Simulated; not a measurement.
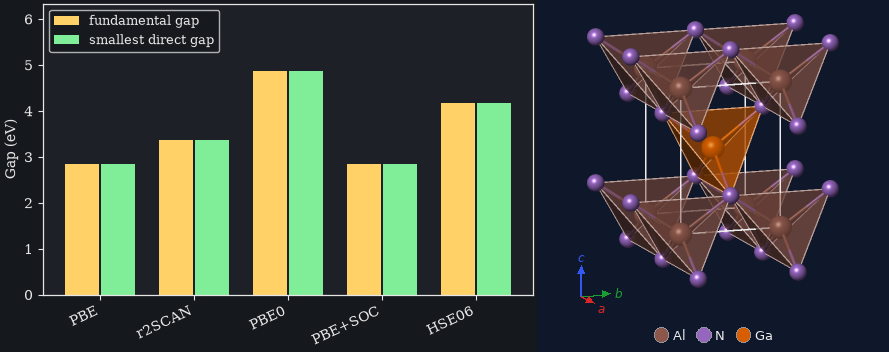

Gaps of AlGaN2, space group P-4m2, 4 atoms in the cell, at several levels of theory on one cell (plane waves and PAW; edges over the mesh and the special points).

### How does the gap depend on the level, and does its kind change?

In rising order: PBE+SOC 2.85 eV, PBE 2.85 eV, r2SCAN 3.37 eV, HSE06 4.16 eV and PBE0 4.87 eV. It is direct at every level.

Cost: 5 timed runs behind this (inputs of 4 atoms) needed 3.6 to 44 s of wall time each (median 14 s), on 2 threads of Arm Neoverse V2. The hosts were shared, so the times are rough. The program was a development build.
